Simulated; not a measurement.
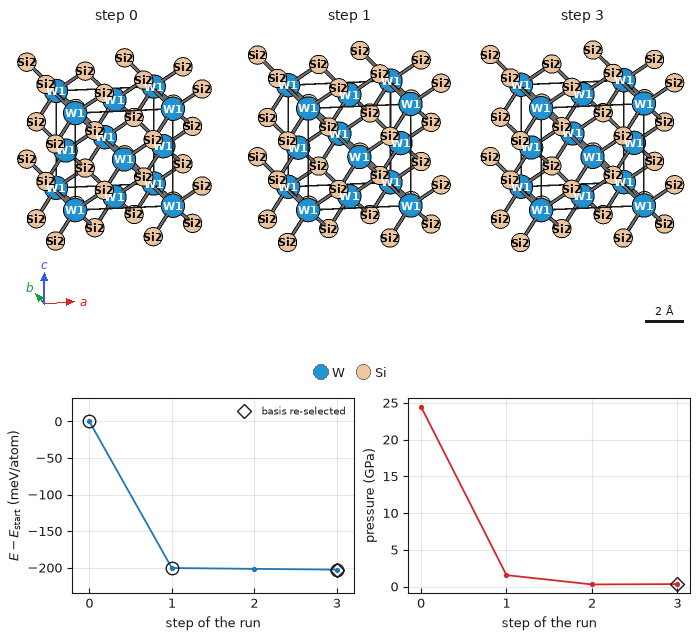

Frames of a relaxation of crystalline SiW (built on the zinc blende type) (coarse preliminary run), marked on the history of the run. The picture is a ball-and-stick view of the conventional cell (4 times the calculation's cell), seen slightly off an axis. Lengths and directions refer to the drawn axes.

All numbers below come from DFT PBEsol, scalar-relativistic, plane waves, PAW.

Input
```yaml
crystal:
  lattice:
    - [0.0, 2.6254380617, 2.6254380617]
    - [2.6254380617, 0.0, 2.6254380617]
    - [2.6254380617, 2.6254380617, 0.0]
  atoms:
    - { symbol: W, position: [0.0, 0.0, 0.0] }
    - { symbol: Si, position: [0.25, 0.25, 0.25] }
basis:
  ecutwfc: 420
kpoints:
  mp_grid: { grid: [6, 6, 6] }
hamiltonian:
  xc: pbesol
scf:
  occupations: { method: gaussian, width: 0.1 }
output:
  forces: true
  stress: true
  eigenvalues: true
relax:
  adjacent_minimum: "off"
  f_tol: 0.05
  max_steps: 80
  cell: { stress_tol: 0.5 }
```

Run as
```bash
dft run input.yaml --threads 1 --pin off --max-ram 2560MiB --backend cpu --events-out ev --progress --plain --runs-dir out
```

Question: Describe the path.

Answer: No atom moves by more than 0.005 Å relative to the cell. The drawn cell changes as follows: a = b = c 5.251 → 5.521 Å (+5.1 %); the volume changes by +16.2 %. Among the contacts that change: W1–Si2 2.274 → 2.391 Å. The space group stays F-43m (No. 216). Over 2 accepted moves (3 points after the start) the energy falls by 203 meV per atom. All forces vanish by symmetry, so only the cell relaxes. Pressure: 24.49 GPa at the start and 0.34 GPa at the end. At 1 point the geometry stayed and the basis and grid were re-selected for the new cell (energy shift of 1.0 meV per atom at most each time). Energy changes below include the shifts from bases selected anew. From step 0 to 1: volume +15.0 %, energy −200 meV per atom. From step 1 to 3: volume +1.0 %, energy −2.2 meV per atom.

Cost: a run of the PBEsol cell relaxation behind this (2 atoms in its input) took 13 s of wall time on one thread of Intel Xeon at 2.5 GHz (Skylake/Cascade Lake), with a peak memory of 0.33 GiB. The host was shared with other jobs. The program was a development build.
